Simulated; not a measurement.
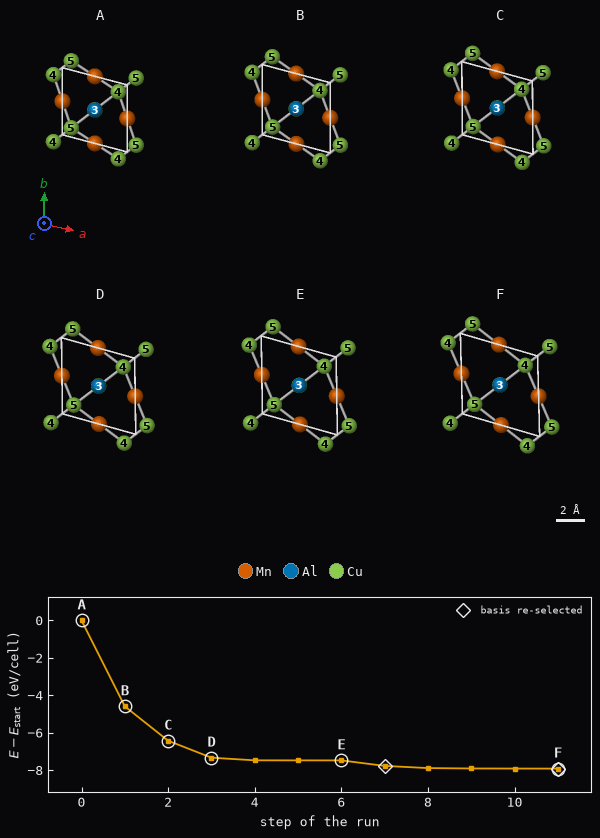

Frames of a relaxation of solid Mn₂AlCu₃ (a generated structure, set up in Cmmm) (coarse preliminary run), marked on the history of the run. The picture is a ball-and-stick view of the cell of the calculation, seen along the c axis.

All numbers below come from an electronic-structure code, DFT PBE, scalar-relativistic, plane waves, PAW.

Input
```yaml
crystal:
  lattice:
    - [2.95044989, -3.83468224, 0.0]
    - [2.95044989, 3.83468224, 0.0]
    - [0.0, 0.0, 4.2195769]
  atoms:
    - { symbol: Mn, position: [0.0, 0.5, 0.5], spin: 4.0 }
    - { symbol: Mn, position: [0.5, 0.0, 0.5], spin: 4.0 }
    - { symbol: Al, position: [0.5, 0.5, 0.5] }
    - { symbol: Cu, position: [0.86180823, 0.86180823, 0.5] }
    - { symbol: Cu, position: [0.13819177, 0.13819177, 0.5] }
    - { symbol: Cu, position: [0.5, 0.5, 0.0] }
basis:
  ecutwfc: 420
kpoints:
  mp_grid: { grid: [4, 4, 4] }
hamiltonian:
  xc: pbe
scf:
  occupations: { method: gaussian, width: 0.1 }
  lower_state_search: "off"
output:
  forces: true
  stress: true
  eigenvalues: true
  populations: true
magnetization:
  spin_polarized: true
relax:
  adjacent_minimum: "off"
  f_tol: 0.04
  max_steps: 70
  cell: { stress_tol: 0.4 }
```

Command:
```bash
dft run input.yaml --threads 4 --pin off --max-ram 8192MiB --backend cpu --events-out ev --progress --plain --runs-dir out
```

### Describe the path.

The largest moves relative to the cell, 0.17 Å, are those of Cu4 and Cu5. Cu4 goes along [−1 −1 0]. Mn and Al stay in place. Cell: a = b 4.838 → 5.805 Å (+20.0 %), c 4.220 → 4.634 Å (+9.8 %), γ 104.8° → 107.8°. Volume +55.7 %. Some distances before and after: Cu4–Cu5 1.631 → 2.223 Å, Mn1–Al3 2.419 → 2.902 Å, Mn1–Cu4 2.028 → 2.420 Å, Al3–Cu6 2.110 → 2.317 Å. Bond angles that change, for instance: Mn1–Cu4–Mn2 142.0° → 151.4°, Mn1–Cu4–Al3 71.0° → 75.7°, Mn1–Cu4–Cu5 109.0° → 104.3°. The space group stays Cmmm (No. 65). The energy falls by 7.915 eV per cell of the calculation in 9 accepted moves (11 points after the start). Largest force component: 16 eV/Å at the start, 0.01 eV/Å at the end. Pressure: 53.94 GPa at the start and −0.06 GPa at the end. The SCF was repeated twice at an unchanged geometry on a basis and grid sized afresh for the cell, which shifted the energy by 0.293 eV per cell of the calculation at most. Cost: 98 s on 4 threads of Intel(R) Xeon(R) Processor @ 2.70GHz, on a shared host, peak memory 0.75 GiB. Energy changes below include the shifts from bases selected anew. From step 0 to 1: Cu atoms move most (0.07 Å), volume +11.2 %, energy −4.589 eV per cell of the calculation. From step 1 to 2: Cu atoms move most (0.03 Å), volume +10.2 %, energy −1.836 eV per cell of the calculation. From step 2 to 3: Cu atoms move most (0.02 Å), volume +10.6 %, energy −0.906 eV per cell of the calculation. From step 3 to 6: Cu atoms move most (0.02 Å), volume +5.6 %, energy −0.145 eV per cell of the calculation. From step 6 to 11: volume +8.8 %, energy −0.439 eV per cell of the calculation.

| step | E − E(0), meV/atom | largest force component, eV/Å | pressure, GPa | volume, Å³/atom | note |
| --- | --- | --- | --- | --- | --- |
| 0 | 0.00 | 16.4931 | 53.94 | 15.913 |  |
| 1 | -764.81 | 4.7122 | 29.35 | 17.693 |  |
| 2 | -1070.82 | 2.1885 | 15.61 | 19.500 |  |
| 3 | -1221.80 | 0.8003 | 5.23 | 21.570 |  |
| 4 | -1245.31 | 0.2922 | 0.14 | 22.778 |  |
| 5 | -1245.73 | 0.1625 | -0.09 | 22.816 |  |
| 6 | -1245.94 | 0.0026 | 0.01 | 22.771 |  |
| 7 | -1294.81 | 0.0222 | 3.86 | 22.771 | same geometry, new basis |
| 8 | -1314.38 | 0.0179 | 1.57 | 23.856 |  |
| 9 | -1317.85 | 0.0454 | -0.37 | 25.009 |  |
| 10 | -1318.50 | 0.0101 | 0.00 | 24.773 |  |
| 11 | -1319.13 | 0.0104 | -0.06 | 24.773 | same geometry, new basis |

Limits of the set-up: the k-point mesh may be coarse for a cell with partly filled bands.
